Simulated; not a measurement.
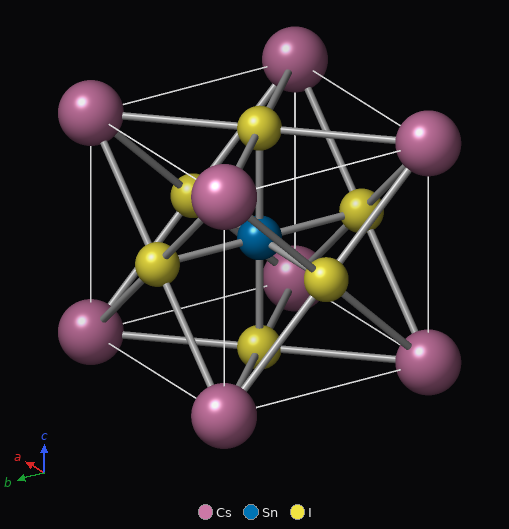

We look at a ball-and-stick model of the crystal from a general direction. Thin lines show the simulation cell, with boundary atoms drawn in all their periodic places.

The input:
```yaml
crystal:
  lattice:
    - [6.2414907508, 0.0780186344, 0.0]
    - [0.0780186344, 6.2414907508, 0.0]
    - [0.0, 0.0, 6.2414907508]
  atoms:
    - { symbol: Cs, position: [0.0, 0.0, 0.0] }
    - { symbol: Sn, position: [0.5, 0.5, 0.5] }
    - { symbol: I, position: [0.5, 0.5, 0.0] }
    - { symbol: I, position: [0.5, 0.0, 0.5] }
    - { symbol: I, position: [0.0, 0.5, 0.5] }
kpoints:
  mp_grid: { grid: [4, 4, 4] }
  band_path:
    path: [[0.0, 0.0, 0.0], [0.0, 0.5, 0.0], [0.5, 0.5, 0.0], [0.5, 0.5, 0.5]]
    npoints: 1
hamiltonian:
  xc: r2scan
scf:
  occupations: { method: fixed }
  n_extra_bands: 5
output:
  forces: true
  stress: true
  eigenvalues: true
```
Run as:
```sh
dft run input.yaml --threads 2 --pin off --max-ram 2211MiB --backend cpu --events-out ev --progress --plain --runs-dir out
```

Calculation details: unnamed code, DFT, r2SCAN, plane waves, PAW; 500 eV cutoff, a 4×4×4 k-point mesh, no spin polarisation.

How large a gap does the method give, if there is one?

A semiconductor at this level, with a gap of 0.48 eV, direct.

What is the pressure at this volume?

The computed pressure is 0.0 GPa, close to zero.

Provenance: a structure type filled with these elements by a generator (whether the compound takes this form wasn't checked). The cell was then strained or its atoms displaced on purpose. A calculation with the program used it as input.

Time and hardware: the r2SCAN single point behind this (5 atoms in its input) needed 17 s (wall time) on 2 threads (processor not recorded). The program was a development build.
